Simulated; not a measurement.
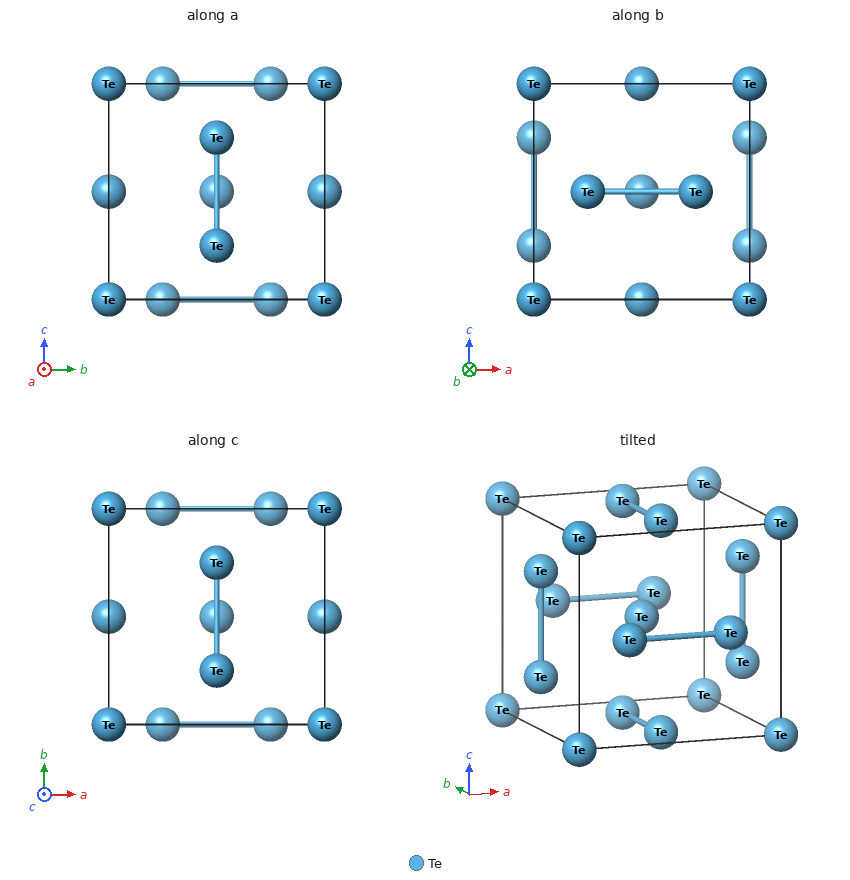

Ball-and-stick drawing of the structure, looking along the a axis, along the b axis, along the c axis and slightly off an axis. The conventional unit cell is drawn as a box.

Lattice parameters: a = 6.170 Å, b = 6.170 Å, c = 6.170 Å, α = 90.00°, β = 90.00°, γ = 90.00°.

Write down what is shown as a table of Wyckoff sites.

Answer. Space group Pm-3n (No. 223).
| atom | site | x | y | z |
| --- | --- | --- | --- | --- |
| Te | 2a | 0.0000 | 0.0000 | 0.0000 |
| Te | 6c | 0.2500 | 0.0000 | 0.5000 |

The initial geometry was a structure type filled with this element by a generator (whether the element takes this form wasn't checked). Earlier steps of the study may have refined or changed the cell and positions. It was the input of a calculation with the program.

Timing: the run behind this (8 atoms in its input) took 27 s on 2 threads (processor not recorded). The program was a development build.
